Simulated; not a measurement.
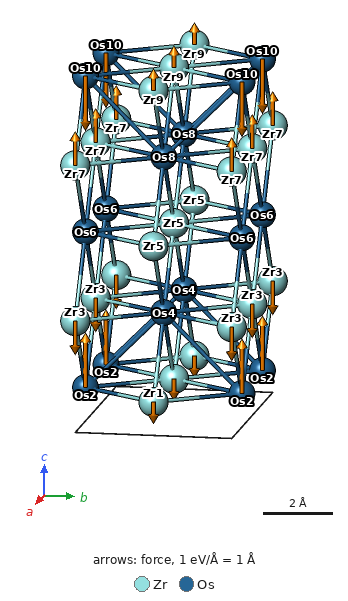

Starting geometry of a slab of composition ZrOs (cut from the Pm-3m phase) with the computed forces as orange arrows. A ball-and-stick model of the 2 × 1 repeat of the cell, outlined in the plane, without the vacuum, seen slightly off an axis.

The slab is the (1 1 0) face of ZrOs.

Level of theory: DFT PBE, scalar-relativistic, plane waves, PAW. Settings: plane-wave cutoff 420 eV; k-point mesh 11 × 8 × 1; occupations gaussian; smearing width 0.1 eV; no spin polarisation; dipole correction; atoms relaxed in a fixed cell; force threshold 0.02 eV/Å; at most 60 steps.

### Is this structure relaxed? If not, where do the atoms go?

It isn't relaxed: the largest force vector, on Os atoms, is 1.65 eV/Å. The atoms end up moving mostly along the starting forces (cosine between the two patterns 0.90). Over 4 accepted moves (5 points after the start) the energy falls by 0.368 eV per cell of the calculation. The largest force component goes from 1.6 to 0.0025 eV/Å. 1 step only repeated the SCF at the same geometry. The largest moves relative to the layer's centre, 0.18 Å, are those of Os2 and Os10. Os10 goes along the normal (−c). Largest moves by element: Os 0.18 Å, Zr 0.05 Å. The cell stays as it was. Some distances before and after: Os2–Zr3 2.842 → 2.689 Å, Os2–Os4 3.282 → 3.162 Å, Os8–Zr9 2.842 → 2.881 Å, Zr1–Zr3 3.282 → 3.303 Å. Among the angles between lasting bonds that change: Os2–Zr1–Os2 180.0° → 171.1°, Os2–Zr1–Os4 109.5° → 105.3°, Os2–Zr1–Os4 70.5° → 67.0°. Cost: 2.7 min on 4 threads of Intel(R) Xeon(R) Platinum 8259CL CPU @ 2.50GHz (Skylake/Cascade Lake), with other jobs on the host, peak memory 1.5 GiB.
